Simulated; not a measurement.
TiAl₂

The calculation's input:

```
crystal:
  lattice:
    - [5.3613134511, 0.0, 0.0]
    - [0.0, 5.3613134511, 0.0]
    - [0.0, 0.0, 4.8445010731]
  atoms:
    - { symbol: Ti, position: [0.0, 0.0, 0.5] }
    - { symbol: Ti, position: [0.5, 0.5, 0.0] }
    - { symbol: Al, position: [0.8368980413, 0.8368980413, 0.0] }
    - { symbol: Al, position: [0.1631019587, 0.1631019587, 0.0] }
    - { symbol: Al, position: [0.6631019587, 0.3368980413, 0.5] }
    - { symbol: Al, position: [0.3368980413, 0.6631019587, 0.5] }
basis:
  ecutwfc: 420
kpoints:
  mp_grid: { grid: [8, 8, 8] }
hamiltonian:
  xc: pbe
scf:
  occupations: { method: gaussian, width: 0.1 }
output:
  forces: true
  stress: true
  eigenvalues: true
  write_density: true
  write_potential: true
  elf: true
  volumetric_format: npy
relax:
  adjacent_minimum: "off"
  f_tol: 0.01
  max_steps: 80
  cell: { stress_tol: 0.05 }
```

Launched as:

```sh
dft run input.yaml --threads 1 --pin off --max-ram 2560MiB --backend cpu --events-out ev --progress --plain --runs-dir out
```

Below, planes, directions and counts refer to the conventional cell (a = 5.36 Å, b = 5.36 Å, c = 4.87 Å, α = 90.00°, β = 90.00°, γ = 90.00°).

The fields are those of the run's last geometry, not of the input's.

Space group P4₂/mnm; a structure generated by program, which may or may not match a known phase; computed without spin polarisation.

The calculation used DFT PBE, scalar-relativistic, plane waves, PAW.

Q: Predict the valence pseudo-density and electron localisation function between the atoms.

A: Ti–Al (2.56 Å): ρ is about 0.33 e/Å³ halfway; the ELF is about 0.60 at the midpoint.
Ti–Al (2.73 Å): ρ at the midpoint is about 0.26 e/Å³; the ELF is about 0.50 at the midpoint.

Q: Does the calculation give a band gap?

A: It has no gap at the Fermi level in this calculation.

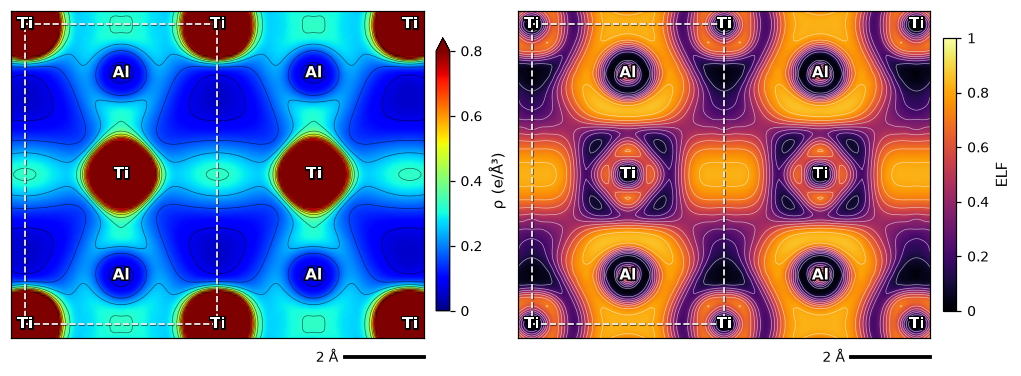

Computed valence pseudo-density and electron localisation function on the (11̄0) plane of the conventional cell, in this order. 

In a PAW calculation such maps are meaningful between the atoms, not at the nuclei.

Timing: the PBE cell relaxation behind this (6 atoms in its input) took 69 s of wall time on one thread of Arm Neoverse V1, with a peak memory of 0.52 GiB. The host was shared, and the program was a development build.
